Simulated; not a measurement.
# Calculations on Zn$_{31}$S$_{33}$

## 1. Relaxation

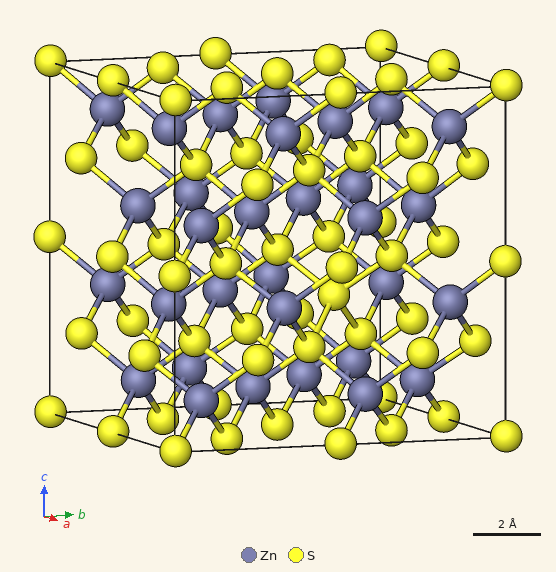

This is the input geometry for a relaxation of a defect cell of composition Zn₃₁S₃₃ (cell charge −1). Style: ball-and-stick. Shown: the cell of the calculation (origin shifted), slightly off an axis.

These are results of an electronic-structure code, DFT, PBEsol, PAW, plane waves, not measurements.

(plane-wave cutoff 420 eV; k-point mesh 1 × 1 × 1; mesh shifted by (0.25, 0.25, 0.25); collinear spin; atoms relaxed in a fixed cell; force threshold 0.03 eV/Å; at most 80 steps)

```
CELL_PARAMETERS angstrom
10.71254 0.00000 0.00000
0.00000 10.71254 0.00000
0.00000 0.00000 10.71254
ATOMIC_POSITIONS crystal
Zn 0.00229 0.00031 0.99847
Zn 0.99949 0.00231 0.49854
Zn 0.99991 0.50250 0.00019
Zn 0.99744 0.49745 0.50151
Zn 0.49838 0.00015 0.99906
Zn 0.49710 0.99847 0.49842
Zn 0.50156 0.50032 0.99846
Zn 0.25034 0.24808 0.99997
Zn 0.24678 0.24914 0.50002
Zn 0.25265 0.74755 0.99908
Zn 0.24847 0.75009 0.50064
Zn 0.74786 0.25004 0.00087
Zn 0.75059 0.25238 0.50444
Zn 0.74827 0.75224 0.00018
Zn 0.75229 0.75339 0.50046
Zn 0.24893 0.00094 0.25361
Zn 0.24929 0.99916 0.75067
Zn 0.25117 0.50102 0.24888
Zn 0.25082 0.49915 0.75141
Zn 0.74887 0.00178 0.25189
Zn 0.75197 0.00078 0.75024
Zn 0.74722 0.49833 0.24870
Zn 0.74911 0.49695 0.75079
Zn 0.99825 0.25006 0.24962
Zn 0.00115 0.25382 0.74816
Zn 0.99895 0.74605 0.24889
Zn 0.99979 0.74974 0.74858
Zn 0.50205 0.25157 0.25344
Zn 0.50155 0.24808 0.75127
Zn 0.50190 0.74879 0.25227
Zn 0.49947 0.75319 0.74846
S 0.50058 0.49687 0.50449
S 0.12318 0.12258 0.12432
S 0.12741 0.12345 0.62220
S 0.12683 0.62484 0.12557
S 0.12379 0.62388 0.62280
S 0.62527 0.12588 0.12377
S 0.62587 0.12257 0.62308
S 0.62505 0.62377 0.12650
S 0.62450 0.62492 0.62385
S 0.37420 0.37323 0.12563
S 0.37415 0.37437 0.62374
S 0.37698 0.87565 0.12744
S 0.37503 0.87425 0.62513
S 0.87495 0.37549 0.12728
S 0.87758 0.37845 0.62898
S 0.87624 0.87606 0.12722
S 0.87415 0.87406 0.62557
S 0.37783 0.12155 0.37454
S 0.37368 0.12790 0.87562
S 0.37566 0.62565 0.37323
S 0.37362 0.62419 0.87926
S 0.87576 0.12531 0.37590
S 0.87417 0.12427 0.87486
S 0.87372 0.62446 0.37476
S 0.87745 0.62254 0.87393
S 0.12339 0.37724 0.36983
S 0.12637 0.37397 0.87013
S 0.12734 0.87488 0.37857
S 0.12432 0.87442 0.87734
S 0.62820 0.37425 0.37484
S 0.62163 0.37604 0.87774
S 0.62700 0.87645 0.37118
S 0.62534 0.86958 0.87532
```

**What does the optimiser find from here?**

The largest move is that of S42, 0.33 Å roughly along [−1 −1 1]. By element the largest moves are S 0.33 Å, Zn 0.08 Å. The cell doesn't change. Among the contacts that change: S32–S42 2.278 → 2.624 Å, S32–S40 2.298 → 2.634 Å, S32–S61 2.350 → 2.622 Å, S32–S51 2.381 → 2.619 Å. Bond angles that change, for instance: Zn18–S51–S32 109.3° → 100.2°, Zn19–S42–Zn29 108.5° → 115.9°, S37–Zn28–S61 109.5° → 102.6°. After 4 geometry steps the energy has fallen by 1.523 eV per cell of the calculation. The largest force component goes from 1.4 to 0.015 eV/Å.

Step by step:

```tsv
step	E − E(0), meV/atom	largest force component, eV/Å
0	0.00	1.4261
1	-16.04	0.8772
2	-23.71	0.0654
3	-23.79	0.0392
4	-23.80	0.0145
```

After the run, drawn alike:

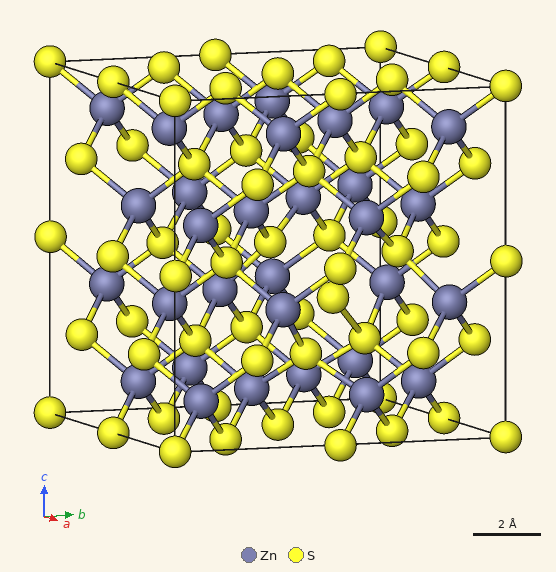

Limits of the set-up: the cell is charged, on a uniform background, and energies carry no finite-size correction.

## 2. Relaxation

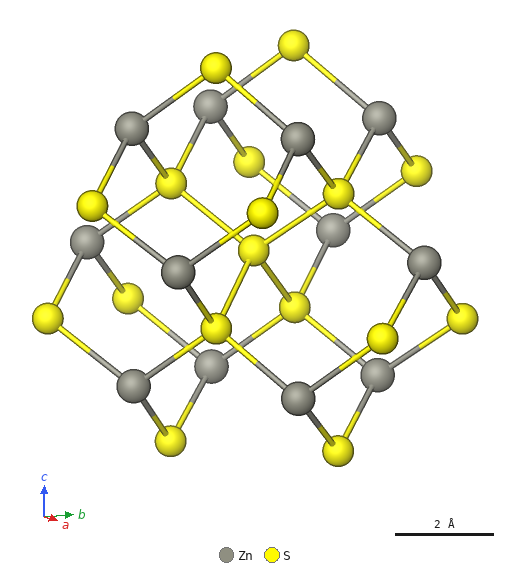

This is the input geometry for a relaxation of a defect cell of composition Zn$_{31}$S$_{33}$ (cell charge −2). Style: ball-and-stick. Shown: the atoms within 5.0 Å of the atom that moves most (axes of the cell of the calculation (origin shifted)), slightly off an axis.

Method: DFT, PBEsol, PAW, plane waves.

Settings: plane-wave cutoff 420 eV; k-point mesh 1 × 1 × 1; mesh shifted by (0.25, 0.25, 0.25); no spin polarisation; atoms relaxed in a fixed cell; force threshold 0.03 eV/Å; at most 80 steps.

```
CELL_PARAMETERS angstrom
10.71254 0.00000 0.00000
0.00000 10.71254 0.00000
0.00000 0.00000 10.71254
ATOMIC_POSITIONS crystal
Zn 0.00229 0.00031 0.99847
Zn 0.99949 0.00231 0.49854
Zn 0.99991 0.50250 0.00019
Zn 0.99744 0.49745 0.50151
Zn 0.49838 0.00015 0.99906
Zn 0.49710 0.99847 0.49842
Zn 0.50156 0.50032 0.99846
Zn 0.25034 0.24808 0.99997
Zn 0.24678 0.24914 0.50002
Zn 0.25265 0.74755 0.99908
Zn 0.24847 0.75009 0.50064
Zn 0.74786 0.25004 0.00087
Zn 0.75059 0.25238 0.50444
Zn 0.74827 0.75224 0.00018
Zn 0.75229 0.75339 0.50046
Zn 0.24893 0.00094 0.25361
Zn 0.24929 0.99916 0.75067
Zn 0.25117 0.50102 0.24888
Zn 0.25082 0.49915 0.75141
Zn 0.74887 0.00178 0.25189
Zn 0.75197 0.00078 0.75024
Zn 0.74722 0.49833 0.24870
Zn 0.74911 0.49695 0.75079
Zn 0.99825 0.25006 0.24962
Zn 0.00115 0.25382 0.74816
Zn 0.99895 0.74605 0.24889
Zn 0.99979 0.74974 0.74858
Zn 0.50205 0.25157 0.25344
Zn 0.50155 0.24808 0.75127
Zn 0.50190 0.74879 0.25227
Zn 0.49947 0.75319 0.74846
S 0.50058 0.49687 0.50449
S 0.12318 0.12258 0.12432
S 0.12741 0.12345 0.62220
S 0.12683 0.62484 0.12557
S 0.12379 0.62388 0.62280
S 0.62527 0.12588 0.12377
S 0.62587 0.12257 0.62308
S 0.62505 0.62377 0.12650
S 0.62450 0.62492 0.62385
S 0.37420 0.37323 0.12563
S 0.37415 0.37437 0.62374
S 0.37698 0.87565 0.12744
S 0.37503 0.87425 0.62513
S 0.87495 0.37549 0.12728
S 0.87758 0.37845 0.62898
S 0.87624 0.87606 0.12722
S 0.87415 0.87406 0.62557
S 0.37783 0.12155 0.37454
S 0.37368 0.12790 0.87562
S 0.37566 0.62565 0.37323
S 0.37362 0.62419 0.87926
S 0.87576 0.12531 0.37590
S 0.87417 0.12427 0.87486
S 0.87372 0.62446 0.37476
S 0.87745 0.62254 0.87393
S 0.12339 0.37724 0.36983
S 0.12637 0.37397 0.87013
S 0.12734 0.87488 0.37857
S 0.12432 0.87442 0.87734
S 0.62820 0.37425 0.37484
S 0.62163 0.37604 0.87774
S 0.62700 0.87645 0.37118
S 0.62534 0.86958 0.87532
```

Predict the outcome.

Answer. Over 13 geometry steps the energy falls by 4.977 eV per cell of the calculation. The largest force component goes from 2.8 to 0.017 eV/Å. S32 moves most: 1.48 Å along [−1 −3 1]. Largest moves by element: S 1.48 Å, Zn 0.44 Å. The lattice vectors keep their values. Among the contacts that change: Zn9–S32 3.800 → 2.430 Å, Zn29–S32 3.754 → 2.421 Å, S32–S40 2.298 → 3.295 Å, S32–S51 2.381 → 3.302 Å. Near contacts open, among them: S32–S40 (2.30 → 3.29 Å), S32–S51 (2.38 → 3.30 Å). Bond angles that change, for instance: Zn9–S42–S32 111.2° → 63.2°, Zn29–S42–S32 108.1° → 62.9°, Zn9–S42–Zn19 109.5° → 129.2°. The run took 16 s on 1 × NVIDIA GB300 Max-Q with 8 threads of Arm Neoverse-V2, peak memory 2 GiB.

History of the run:

```csv
step,"E − E(0), meV/atom","largest force component, eV/Å"
0,0.00,2.7551
1,-27.78,3.1553
2,-47.15,2.2203
3,-57.89,0.7348
4,-63.39,0.8312
5,-66.53,0.3840
6,-68.93,0.4317
7,-71.57,0.3112
8,-74.09,0.2431
9,-76.69,0.1550
10,-76.88,0.2933
11,-77.61,0.1659
12,-77.75,0.0513
13,-77.77,0.0167
```

After the run, drawn alike:

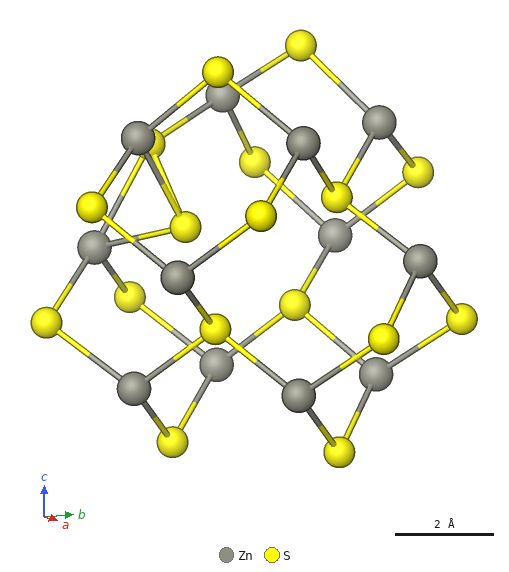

Limits of the set-up: the cell is charged, on a uniform background, and energies carry no finite-size correction.

## 3. Defect

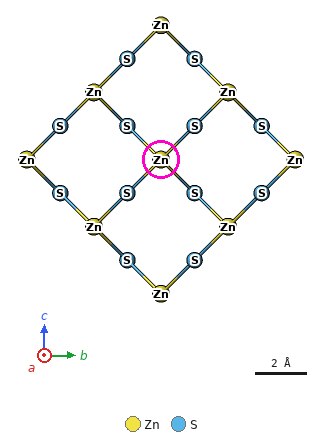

Perfect ZnS. Style: ball-and-stick. Shown: the atoms within 5.4 Å of one point, in a slice 4.2 Å thick across the line of sight, along the a axis.

Level of theory: DFT, PBEsol, PAW, plane waves. Set-up: plane-wave cutoff 420 eV; k-point mesh 1 × 1 × 1; mesh shifted by (0.25, 0.25, 0.25); collinear spin. Fermi-Dirac smearing of 0.01 eV. A uniform background neutralises the charged cell. The axes drawn are those of the host's conventional cell.

A zinc atom is replaced by sulfur at the ringed place, in charge state +3. The supercell has 64 sites, and the atoms are relaxed at the host's cell.

Q: Predict the relaxed surroundings of the defect.

A: In the host the Zn atom has 4 S at 2.32 Å; the S atom ends with 4 S at 2.11 to 2.46 Å. Of the host's atoms, a sulfur atom moves furthest from its site, by 0.17 Å. The cell's net moment is 0.60 μB.

The relaxed defect, seen from the same direction:

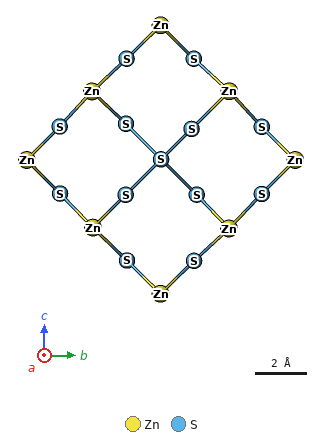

Limits of the set-up: the cell is charged, on a uniform background, and energies carry no finite-size correction.

## 4. Defect

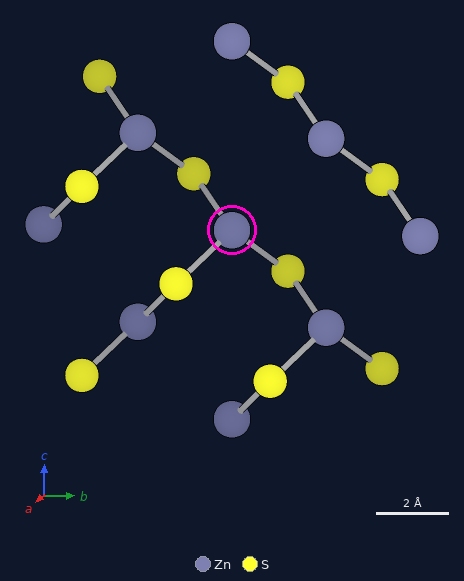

Perfect ZnS. Style: ball-and-stick. Shown: the atoms within 6.0 Å of one point, in a slice 3.4 Å thick across the line of sight, slightly off an axis.

Level of theory: DFT, PBEsol, PAW, plane waves. (plane-wave cutoff 420 eV; k-point mesh 1 × 1 × 1; mesh shifted by (0.25, 0.25, 0.25); no spin polarisation) Fermi-Dirac smearing of 0.01 eV. A uniform background neutralises the charged cell. The axes drawn are those of the host's conventional cell.

A zinc atom is replaced by sulfur at the ringed place, in charge state −2. The supercell has 64 sites, and the atoms are relaxed at the host's cell.

**Predict the relaxed surroundings of the defect.**

In the host the Zn atom has 4 S at 2.32 Å; the S atom ends with 1 S at 2.19 Å, 2 Zn at 2.42 to 2.43 Å. Of the host's atoms, a sulfur atom moves furthest from its site, by 1.08 Å. The S atom itself moves about 1.55 Å from where it was put, the exact value depending on how a shift of the host is counted.

The relaxed defect, seen from the same direction:

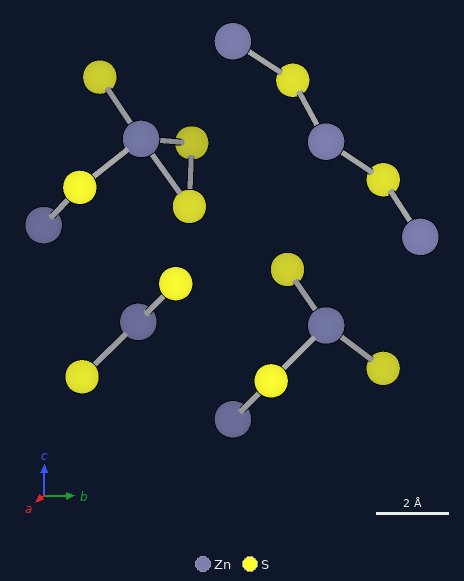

Limits of the set-up: the cell is charged, on a uniform background, and energies carry no finite-size correction.
